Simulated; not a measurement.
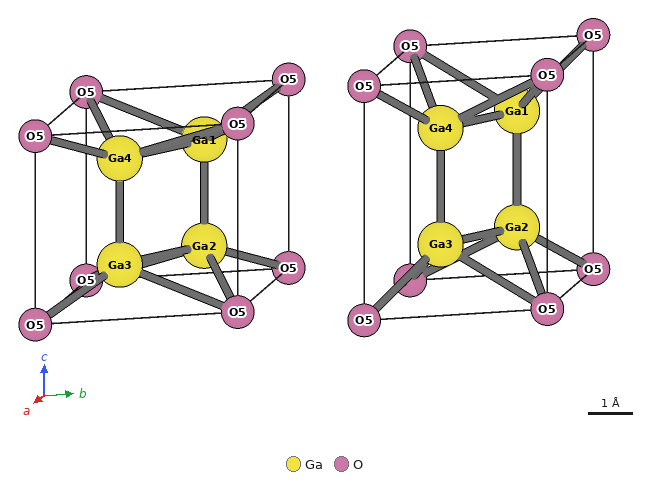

Two geometries of crystalline Ga₄O (a generated structure, set up in P6/mmm) (coarse preliminary run), drawn at one scale. One is the start of a relaxation, the other its converged end. Style: ball-and-stick. Shown: the cell of the calculation, slightly off an axis.

All numbers below come from DFT PBE, scalar-relativistic, plane waves, PAW. Set-up: plane-wave cutoff 420 eV; k-point mesh 6 × 6 × 4; occupations gaussian; smearing width 0.1 eV; no spin polarisation; cell and atoms relaxed; force threshold 0.04 eV/Å; at most 70 steps.

Question: Which of the two is the end point?

Answer: The right one is the relaxed one. The energy falls by 3.463 eV per cell of the calculation in 7 accepted moves (10 points after the start). The largest force component goes from 8 to 0.0082 eV/Å. The pressure goes from 15.10 to 0.10 GPa. The line search rejected the trial step at point 8 of the run, counted from 0. At 2 points the geometry stayed and the basis and grid were re-selected for the new cell (energy shift of 68.6 meV per cell of the calculation at most each time). The largest moves relative to the cell, 0.19 Å, are those of Ga1, Ga2, Ga3 and Ga4. Ga1 goes along −c. O stays in place. The drawn cell changes as follows: a = b 4.889 → 4.423 Å (−9.5 %), c 4.480 → 5.567 Å (+24.3 %); the volume changes by +1.7 %. Near-neighbour distances that change, for instance: Ga1–Ga2 1.956 → 2.804 Å, Ga1–Ga4 2.822 → 2.554 Å, Ga1–Ga2 (another image) 2.523 → 2.763 Å, Ga1–O5 2.987 → 2.913 Å. The space group stays P6/mmm (No. 191).

Limits of the set-up: without a dispersion correction the spacing of layers or molecules that only dispersion holds together is unreliable.

The PBE cell relaxation behind this (5 atoms in its input) needed 1.9 min (wall time) on one thread of Intel Xeon at 2.5 GHz (Skylake/Cascade Lake), with a peak memory of 0.41 GiB. Launch command: `dft run input.yaml --threads 1 --pin off --max-ram 2560MiB --backend cpu --events-out ev --progress --plain --runs-dir out`. The host was shared with other jobs. The program was a development build.
